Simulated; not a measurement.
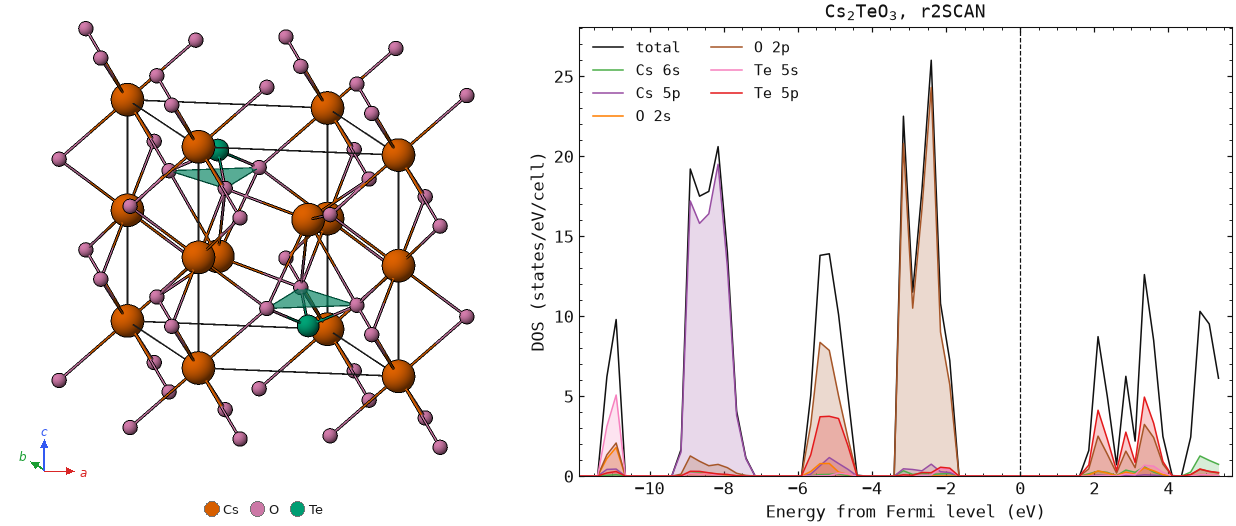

Density of states of Cs₂TeO₃, space group P-3, 12 atoms in the cell, beside the structure. Computed with an electronic-structure code: DFT with r2SCAN, PAW plane waves, no spin polarisation, 5×5×4 k mesh, 500 eV cutoff, Gaussian smearing of 0.081 eV. Energies are counted from the Fermi level. The partial curves are projected on Löwdin-orthogonalised atomic shells; they sum to less than the total at higher energies, where shells without a projector contribute.

There is a gap; over the k points computed it is 3.66 eV. By projected weight, the top eV of the valence band is O 2p almost alone; the bottom eV of the conduction band is Te 5p (55 %) and O 2p (35 %). The upper group of valence states starts about 1.3 eV under the valence-band top (which lies at −1.8 eV on this axis), with a gap beneath it; it holds about 24 electrons a cell.

The structure was built from a prototype or by substitution, so it need not be a known phase. The atoms aren't at rest in this cell (largest force 2.3 eV/Å), so the relaxed material can differ. Spin-orbit coupling is left out, which matters for Te.

Run time: the run behind this (12 atoms in its input) took 37 s of wall time on one thread (processor not recorded). The program was a development build.
